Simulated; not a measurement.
## Run report: S, geometry relaxation

S (2 atoms in the cell), computed with DFT, PBE, PAW with the program's default frozen-core files, scalar-relativistic, no spin polarisation.

Its volume is 0.43 times that of the source entry. It belongs to a series of runs on one base structure; here: shape and atoms relaxed at 0.43 of the volume. Figures and captions count atoms from 1; the log counts them from 0 in places.

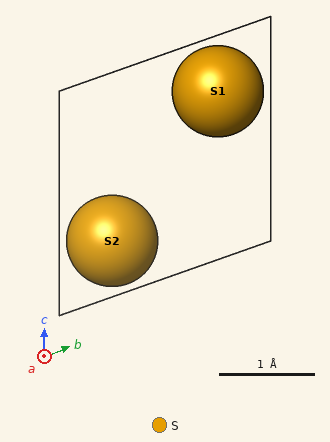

*The structure as given in the input (ball-and-stick view of the reduced cell, along the a axis; atoms are numbered from 1 in the order of the input).*

Near neighbours in the crystal (not all of them lie inside the picture): S has 6 S at 1.95 Å.

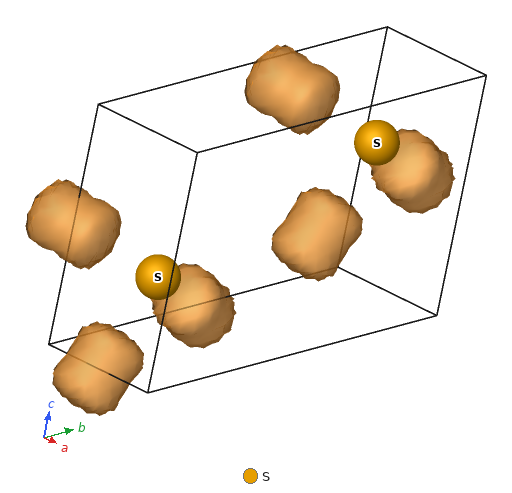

*Isosurface of the ELF at 0.75 (orange), seen slightly off an axis. Only the valence region is drawn (cores and ρ < 0.01 e/Å³ removed). Sticks mark near contacts. The outline is the calculation cell.*

The ELF exceeds this value in six regions between bonded S–S atoms (shared pairs), counted in one cell of 2 atoms.  Values along some short contacts: S–S (1.95 Å): the ELF peaks at about 0.85 between the atoms, which marks a shared electron pair. The fields are those of the smooth PAW valence density.

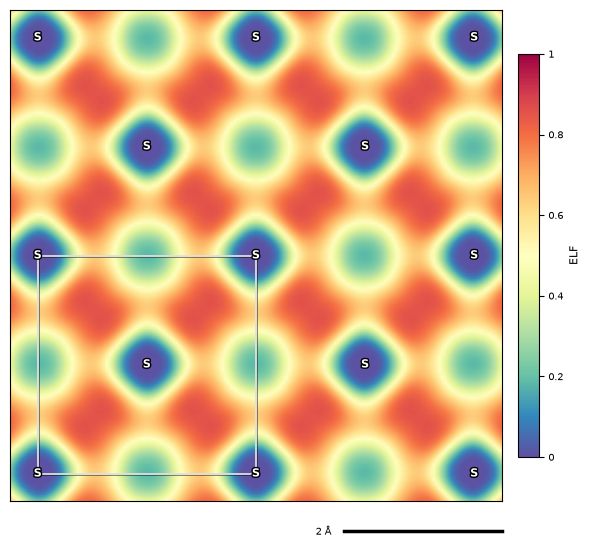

*ELF on the (101) plane of the calculation cell.*

The input that produced these results follows, with the program's output.

### Input file
```yaml
crystal:
  lattice:
    - [1.3772630664, -0.7951632021, 2.2515053069]
    - [0.0, 1.5903264042, 2.2515053069]
    - [-1.3772630664, -0.7951632021, 2.2515053069]
  atoms:
    - { symbol: S, position: [0.2499983179, 0.2499983179, 0.2499983179] }
    - { symbol: S, position: [-0.2499983179, -0.2499983179, -0.2499983179] }
kpoints:
  mp_grid: { grid: [13, 13, 13] }
scf:
  occupations: { method: fermi_dirac, width: 0.05 }
hamiltonian:
  xc: pbe
  pseudopotentials: { kind: paw }
output:
  forces: true
  stress: true
  write_density: true
  write_potential: true
  elf: true
  volumetric_format: npy
relax:
  f_tol: 0.005
  max_steps: 30
  cell: { stress_tol: 0.68, fix: [volume] }
```

Command:
```bash
dft run input.yaml --threads 1 --pin off --max-ram 2048MiB --backend cpu --events-out ev --progress --plain --runs-dir out
```

### Log
```
Warning: the atoms were moved onto the symmetric positions of the space group found under crystal.symmetry.tolerance 1.0e-5 (fractional; no operation is sought that the atoms, as they stand in a round, miss by more than twice it, and no atom is moved by as much as it), and the run uses the moved positions. Before a round's move an operation carried an atom to 2.27e-5 Å from where it should land, the largest such distance. Atom 0 (counting from 0) moved farthest, by 1.14e-5 Å; the longest move in fractions of the cell, of whichever atom, is 0.29 of the tolerance, in 1 round. To run the atoms as typed, lower crystal.symmetry.tolerance until the operations that they miss are no longer found, or set crystal.symmetry.detect: false (a key that needs symmetry detection or time reversal refuses this as the deck is read). The positions used, in the order of the run's atom list: position: [0.24999999999999997, 0.24999999999999997, 0.24999999999999997]; position: [-0.24999999999999997, -0.24999999999999997, -0.24999999999999997]; The lattice was moved too: crystal.lattice keeps the space group found at crystal.symmetry.tolerance 1.0e-5 only nearly: the operation that it misses by the most changes a squared length by the fraction 6.75e-11. The run uses the lattice that is a stretch of the typed one, with no rotation, onto the one that keeps every operation to a double's rounding (on a very oblique basis the stretch itself rounds by more); the deck's lattice vector that moved farthest moved by 3.10e-11 Å. To run the lattice as typed, set crystal.symmetry.detect: false, as for the atoms. crystal.lattice made exact, in Å and degrees: [[1.3772630663731797, -0.7951632021154847, 2.2515053069], [0.0, 1.5903264042309697, 2.2515053069], [-1.3772630663731797, -0.7951632021154847, 2.2515053069]]. Pasted over the deck's crystal.lattice, beside positions in fractional coordinates, it runs the same cell (given as lengths and angles, that cell in the form's own orientation, a rigid turn of the misfit's size from the one run here, for which a checkpoint.post_process_only pass over this run's state can be refused: where this run relaxes nothing, give such a pass this deck's own crystal.lattice, as typed; behind a relaxation, as crystal.lattice, the state's own cell, identity.cell in its checkpoint.json), and a matrix so pasted ends this notice, except on a very skew basis of the lattice, where the rounding of the pasted numbers themselves can read as a misfit: the cell is then moved again, and that move is told again. The lattice as run is in this notice's lattice.as_run_ang field (Run.prep()["deck_notices"] in Python, the deck_notice line of an events file, deck_notices of dft run --dry-run=json, or deck_notices in record.json in the deck's checkpoint.write directory).
Engine: dft, x86_64-unknown-linux-gnu
Pseudopotentials: kind: paw
Pseudopotential: S, paw, valence charge 6, recommended cutoff 420 eV (normal), S.paw
Functional definition: PBE
  parameter kappa = 0.804
  parameter beta = 0.06672455060314922
  exchange = pbe_x(kappa = kappa, mu = beta*pi^2/3)
  correlation = pbe_c(beta = beta)
Crystal: 2 atoms, lattice volume = 14.794 Å³
Basis set: ecut = 420 eV, 283 PW (Γ), exchange–correlation on 40×40×40 points (8 copies of the dense FFT grid, shifted against one another)
Bands: 10, of which v1, the nominal top of the filled ones, is band 6 counted from 1 (5 counted from 0)
Symmetry: 24 space group operations
Space group: R-3m (ITA 166), of the structure as read, at distance tolerance 2.5e-5 Å
k-points: 231 of 2197
Non-local potential: S, projectors of the file, l = 0: 2, l = 1: 2, l = 2: 2
PAW form: soft (Blöchl's): semilocal exchange-correlation on the pseudo side does not see the compensation charge
PAW one-centre angular grid: S, 110 points (default); XC on 64 Gauss nodes
Initial density: superposition of atomic densities (neutral atoms: chi_scale 0, normalization atom), corrected by the library's trained network
Initial wavefunctions: pseudopotential atomic-orbital guess
Functional: x = pbe(κ = 0.804, μ = 0.2195149727645171), c = pbe(β = 0.06672455060314922)
SCF iter   1: F=—  HF=-1794.246210 eV  |F-HF|=—  |Δ(HF+E_count)|=         —  Δρ=1.83e-2  dr2=1.66e-2  ethr=1.77e-3  ⟨swp⟩=5.5  Hψ=16837  notcnv=0
preconditioner: auto → none  [metal: Δε(μ)=0.018 eV  Ē_g=18.132 eV  σ=0.050 eV  W_gap=0.09  n_scr=0 (ndim 8)  ℏωp=33.4 eV  f_vac=0.000  D(μ)=0.85/eV (n_scr^D=8)]
SCF iter   2: F=—  HF=-1794.225192 eV  |F-HF|=—  |Δ(HF+E_count)|=   2.10e-2  Δρ=8.89e-3  dr2=3.45e-3  ethr=1.38e-4  ⟨swp⟩=1.8  Hψ=4538  notcnv=0
SCF iter   3: F=—  HF=-1794.230169 eV  |F-HF|=—  |Δ(HF+E_count)|=   4.98e-3  Δρ=5.38e-4  dr2=1.66e-5  ethr=2.87e-5  ⟨swp⟩=2.7  Hψ=3903  notcnv=0
SCF iter   4: F=—  HF=-1794.230189 eV  |F-HF|=—  |Δ(HF+E_count)|=   1.99e-5  Δρ=5.19e-5  dr2=1.52e-7  ethr=1.39e-7  ⟨swp⟩=2.3  Hψ=3735  notcnv=0
iter 5 did not close the SCF: its close was put off for the readings that it lacked (scf_convergence_deferred on its scf_iter line)
SCF iter   5: F=-1794.230189 eV  HF=-1794.230189 eV  |F-HF|=8.69e-10  |Δ(HF+E_count)|=   4.83e-8  Δρ=4.11e-6  dr2=1.02e-9  ethr=1.27e-9  ⟨swp⟩=2.2  Hψ=3659  notcnv=0
SCF iter   6: F=-1794.230189 eV  HF=-1794.230189 eV  |F-HF|=6.82e-13  |Δ(HF+E_count)|=   1.08e-9  Δρ=1.18e-7  dr2=4.73e-13  ethr=8.53e-12  ⟨swp⟩=4.4  Hψ=11273  notcnv=0
SCF 1 converged in 6 iterations: F = -1794.230189 eV  dr2 = 4.73e-13
  greatest PAW one-centre occupation: 0.874 electrons in one spin orbital (limit 2), on the S atom at site 1 (counted from 0), in its partial waves of l = 0
relax step   1: F+E_penalty+E_count = -1794.23018927 eV  Δ(F+E_penalty+E_count) = +0.000e0 eV  max|allowed force component| = 0.000e0 eV/Å  Δτ_max = 0.0000 Å  P = +257.934 GPa  Ω = 14.794 Å³  fix = [volume]  reactions: volume +257.934 GPa  (6 SCF iters, accepted)
Initial density: handed on by an earlier stage of this run
Initial wavefunctions: pseudopotential atomic-orbital guess (no wavefunctions were taken with the density)
iter 1 solved again at ethr=2.20e-8 eV; its pass at ethr=3.10e-3 eV (dr2=2.64e-6 eV) is discarded
SCF iter   1: F=—  HF=-1794.230186 eV  |F-HF|=—  |Δ(HF+E_count)|=         —  Δρ=5.88e-7  dr2=9.48e-12  ethr=2.20e-8  ⟨swp⟩=3.1  Hψ=23824  notcnv=0
eigensolver tolerance schedule: the retry pair's looser diagonalisation over-reported the residual by 278268.79 of it (diagonalisation noise at an unbounded share of the residual, at the tolerance the schedule requests for it); recorded, not acted on — ethr = c·dr2/N_el stays at c = 1.0e-1
preconditioner: auto → none  [metal: Δε(μ)=0.008 eV  Ē_g=18.120 eV  σ=0.050 eV  W_gap=0.04  n_scr=0 (ndim 8)  ℏωp=33.4 eV  f_vac=0.000  D(μ)=0.89/eV (n_scr^D=14)]
SCF iter   2: F=-1794.230189 eV  HF=-1794.230189 eV  |F-HF|=1.36e-12  |Δ(HF+E_count)|=   3.50e-6  Δρ=2.89e-7  dr2=2.46e-12  ethr=1.00e-12  ⟨swp⟩=8.7  Hψ=14480  notcnv=0
SCF 2 converged in 2 iterations: F = -1794.230189 eV  dr2 = 2.46e-12
relax step   2: F+E_penalty+E_count = -1794.23018927 eV  Δ(F+E_penalty+E_count) = +0.000e0 eV  max|allowed force component| = 0.000e0 eV/Å  Δτ_max = 0.0000 Å  P = +257.933 GPa  Ω = 14.794 Å³  fix = [volume]  reactions: volume +257.933 GPa  stress off target by 1.80e-1 GPa on what of the cell is left free  SCF on the basis re-selected at this cell (its energy is not comparable with the rows above)  (2 SCF iters)
basis re-selected at this cell: Δ(F+E_penalty+E_count) = +0.000e0 eV, ΔP = -0.000 GPa vs the last step (what re-selecting the basis moved, of the pressure what is left beyond the Pulay correction that the steps carried, after the strain that the cell walked since its last selection, with what the two solves' SCF thresholds leave and, on support functions, any second-order correction that the steps lacked; it is no measure of the basis error at this ecutwfc). This SCF's stress stands 1.80e-1 GPa from its target on what of the cell is left free (relax.cell.stress_tol is 6.80e-1 GPa) and its largest allowed force component is 0.00e0 eV/Å (relax.f_tol is 5.00e-3 eV/Å): within both
SCF converged after 2 iterations
Free energy (F): -1794.230189 eV
Harris-Foulkes:  -1794.230189 eV  (|F-HF|=1.36e-12)
Internal energy: -1794.223458 eV  (E = F + TS)
E sigma→0 (E₀):  -1794.226824 eV
Entropy (-TS):   -0.006731 eV (-3.366 meV/atom)
Fermi energy:    26.714505 eV
--- Per-component energies (eV) ---
  E_band       = 174.742354
  E_kinetic    = 272.773321
  E_local      = 36.073786  (includes V_loc(G=0)·N_el)
  E_nonlocal   = 55.625230
  E_hartree    = 10.650907
  E_xc         = -211.916091
  E_vxc        = -198.954815  (∫ρ·V_xc dr)
  E_paw        = -1202.564244  (= ΣΔE_a)
  E_vpaw       = -12.076982  (= ΣTr[D̂ρ^β])
  E_aug_tail   = 0.000003  (compensation charges beyond the density's cutoff)
  E_ewald      = -754.866370
  E_smearing   = -0.006731  (= −TS)
  E_closure    = 0.000000  (closes the sum)
  Σ components = -1794.230189   (vs F -1794.230189, Δ=0.00e0)
--- Forces (eV/Å), atoms counted from 1 ---
  atom   1  S      0.00000000     0.00000000     0.00000000
  atom   2  S      0.00000000     0.00000000     0.00000000
  max |Σ_I F_I| component: 0.00e0 eV/Å
--- Stress (GPa, compression-positive) ---
      257.843680       0.000000       0.000000
        0.000000     257.843680      -0.000000
        0.000000       0.000000     258.113129
  P = ⅓ Tr σ = 257.9335 GPa (2579.335 kbar)
--- Band table (eV; the first three rows and the last of 231) ---
  k-point 0: bands = ["-2.3493", "19.5381", "19.5714", "19.5714", "26.8623", "26.8935", "26.8935", "27.6404", "30.0485", "30.0485"]
  k-point 1: bands = ["-2.1872", "18.3374", "19.4481", "19.4767", "26.9250", "27.2657", "27.2931", "28.2858", "28.2866", "28.5497"]
  k-point 2: bands = ["-1.7016", "15.8047", "19.2462", "19.2727", "26.1892", "26.1906", "26.5865", "28.3828", "28.4127", "30.5866"]
  k-point 230: bands = ["4.1731", "4.8462", "17.7844", "18.7120", "20.9098", "21.6616", "27.3441", "27.8188", "37.1529", "37.2285"]
--- Relaxed structure (1 steps of the walk, 1 accepted, 1 SCFs on fresh bases) ---
  F+E_penalty+E_count = -1794.23018927 eV   max|allowed force component| = 0.000e0 eV/Å   (the final SCF, on the basis selected at the relaxed cell)
  cell:  # Å, volume = 14.7944 Å³
    - [1.3772630663731797, -0.7951632021154847, 2.2515053069]
    - [0.0, 1.5903264042309697, 2.2515053069]
    - [-1.3772630663731797, -0.7951632021154847, 2.2515053069]
  atoms:
    - { symbol: S, position: [0.24999999999999997, 0.24999999999999994, 0.24999999999999997] }
    - { symbol: S, position: [-0.24999999999999997, -0.24999999999999994, -0.24999999999999997] }
```

### File rho_z.tsv
```
# z_ang	rho[e/angstrom^3]
# format = dft-planar-average/11
# lattice	1.377263066	-0.795163202	2.251505307
# lattice	0.000000000	1.590326404	2.251505307
# lattice	-1.377263066	-0.795163202	2.251505307
# sites	2
# site	16	0.000000000	0.000000000	1.688628980
# site	16	0.000000000	-0.000000000	-1.688628980
0.000000	8.992936e-1
0.137826	8.829256e-1
0.275652	8.393962e-1
0.413478	7.843014e-1
0.551304	7.387511e-1
0.689131	7.211342e-1
0.826957	7.387511e-1
0.964783	7.843014e-1
1.102609	8.393962e-1
1.240435	8.829256e-1
1.378261	8.992936e-1
1.516087	8.829256e-1
1.653913	8.393962e-1
1.791739	7.843014e-1
1.929565	7.387511e-1
2.067392	7.211342e-1
2.205218	7.387511e-1
2.343044	7.843014e-1
2.480870	8.393962e-1
2.618696	8.829256e-1
```

### File v_z.tsv
```
# z_ang	v_es[eV]	v_tot[eV]
# format = dft-planar-average/11
# xc	pbe
# density_cutoff_ev	1680
# datasets	S=:simpson_from_first_knot:soft
# lattice	1.377263066	-0.795163202	2.251505307
# lattice	0.000000000	1.590326404	2.251505307
# lattice	-1.377263066	-0.795163202	2.251505307
# sites	2
# site	16	0.000000000	0.000000000	1.688628980
# site	16	0.000000000	-0.000000000	-1.688628980
0.000000	8.231467e0	-6.885540e0
0.137826	8.399864e0	-6.739195e0
0.275652	8.764841e0	-6.445744e0
0.413478	9.061736e0	-6.251497e0
0.551304	9.191962e0	-6.202476e0
0.689131	9.225808e0	-6.196663e0
0.826957	9.191962e0	-6.202476e0
0.964783	9.061736e0	-6.251497e0
1.102609	8.764841e0	-6.445744e0
1.240435	8.399864e0	-6.739195e0
1.378261	8.231467e0	-6.885540e0
1.516087	8.399864e0	-6.739195e0
1.653913	8.764841e0	-6.445744e0
1.791739	9.061736e0	-6.251497e0
1.929565	9.191962e0	-6.202476e0
2.067392	9.225808e0	-6.196663e0
2.205218	9.191962e0	-6.202476e0
2.343044	9.061736e0	-6.251497e0
2.480870	8.764841e0	-6.445744e0
2.618696	8.399864e0	-6.739195e0
```

### Trajectory as extended XYZ (Å, eV, eV/Å), 2 frames, from step=1 to step=2
```
2
Lattice="1.3773 -0.7952 2.2515 0.0000 1.5903 2.2515 -1.3773 -0.7952 2.2515" Properties=species:S:1:pos:R:3:forces:R:3 step=1 energy=-1794.23019 pressure_GPa=257.93
S     0.0000    0.0000    1.6886    0.0000   0.0000   0.0000
S     0.0000    0.0000   -1.6886    0.0000   0.0000   0.0000
2
Lattice="1.3773 -0.7952 2.2515 0.0000 1.5903 2.2515 -1.3773 -0.7952 2.2515" Properties=species:S:1:pos:R:3:forces:R:3 step=2 energy=-1794.23019 pressure_GPa=257.93
S     0.0000    0.0000    1.6886    0.0000   0.0000   0.0000
S     0.0000    0.0000   -1.6886    0.0000   0.0000   0.0000
```

### Summary

- outcome: converged
- space group (tolerance 0.01 Å): Pm-3m (221)
- electrons treated: 12
- free energy: −1794.2302 eV
- Fermi energy: 26.715 eV
- pressure: 257.93 GPa
- final volume: 14.79 Å³
- largest force (length of the vector) at the end: under 0.001 eV/Å
- final cell: a = 2.757 Å, b = 2.757 Å, c = 2.757 Å, α = 59.95°, β = 59.95°, γ = 59.95°
- hardware: 1 thread of Intel Xeon (Sapphire Rapids), 32 GiB of memory available, shared host
- wall time: 4 s
- peak memory: 0.38 GiB

### Notes

Warnings of the run: the structure was made exactly symmetric. The cell is under a pressure of 258 GPa at this level, so it is not at its volume of zero pressure.
